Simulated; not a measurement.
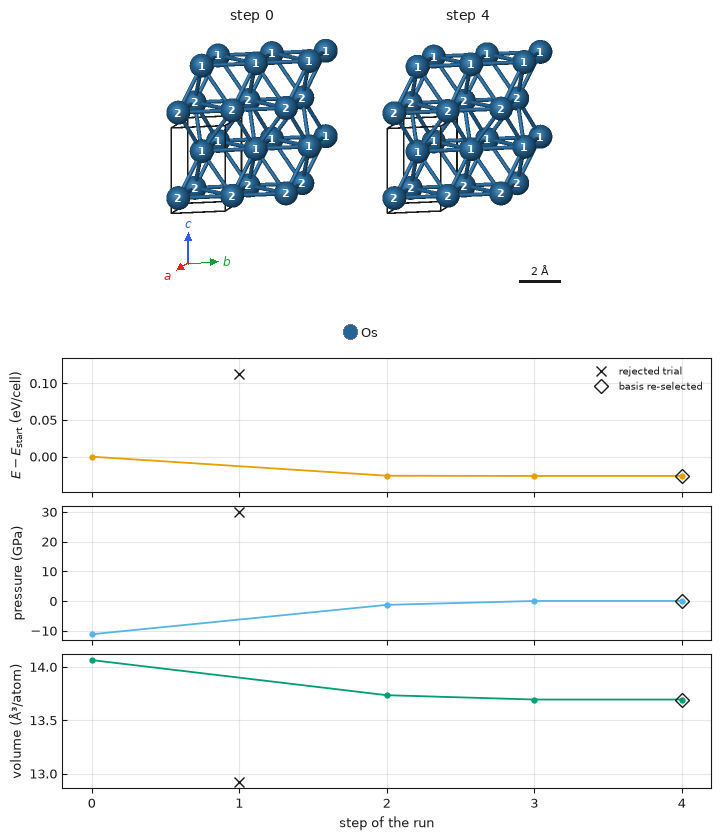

First and last geometry of a relaxation of solid Os (built on the hcp type), with the history of the run. Style: ball-and-stick. Shown: the cell of the calculation, repeated 2 × 3 × 2 with one cell outlined, slightly off an axis.

Computed with DFT LDA, scalar-relativistic, plane waves, PAW.

Input file:
```yaml
crystal:
  lattice:
    - [2.74, 0.0, 0.0]
    - [-1.37, 2.3729096064, 0.0]
    - [0.0, 0.0, 4.32646]
  atoms:
    - { symbol: Os, position: [0.3333333333, 0.6666666667, 0.75] }
    - { symbol: Os, position: [0.6666666667, 0.3333333333, 0.25] }
basis:
  ecutwfc: 600
  ecutrho_ratio: 5
kpoints:
  mp_grid: { grid: [18, 18, 10] }
hamiltonian:
  xc: lda
scf:
  occupations: { method: gaussian, width: 0.05 }
output:
  forces: true
  stress: true
  eigenvalues: true
relax:
  f_tol: 0.01
  max_steps: 60
  cell: { stress_tol: 0.15 }
```

### Did the run converge, and what did it change?

It converged. No atom moves by more than 0.005 Å relative to the cell. The volume changes by −2.6 %, with a = b 2.740 → 2.714 Å (−0.9 %), c 4.326 → 4.294 Å (−0.8 %). Among the contacts that change: Os1–Os1 2.740 → 2.714 Å, Os1–Os2 2.680 → 2.658 Å. The space group stays P6_3/mmc (No. 194). After 2 accepted moves (4 points after the start) the energy has fallen by 26.3 meV per cell of the calculation. All forces vanish by symmetry, so only the cell relaxes. The pressure goes from −11.14 to 0.07 GPa. The line search rejected the trial step at point 1 of the run, counted from 0. The SCF was repeated once at an unchanged geometry on a basis and grid sized afresh for the cell, which shifted the energy by less than 0.05 meV per cell of the calculation at most. The run took roughly 70 core-seconds on a shared host.

```
step  E − E(0), meV/atom  pressure, GPa  volume, Å³/atom                      note
   0                0.00         -11.14           14.065                          
   1               56.32          30.02           12.919                  rejected
   2              -12.98          -1.25           13.736                          
   3              -13.14           0.07           13.695                          
   4              -13.13           0.07           13.695  same geometry, new basis
```
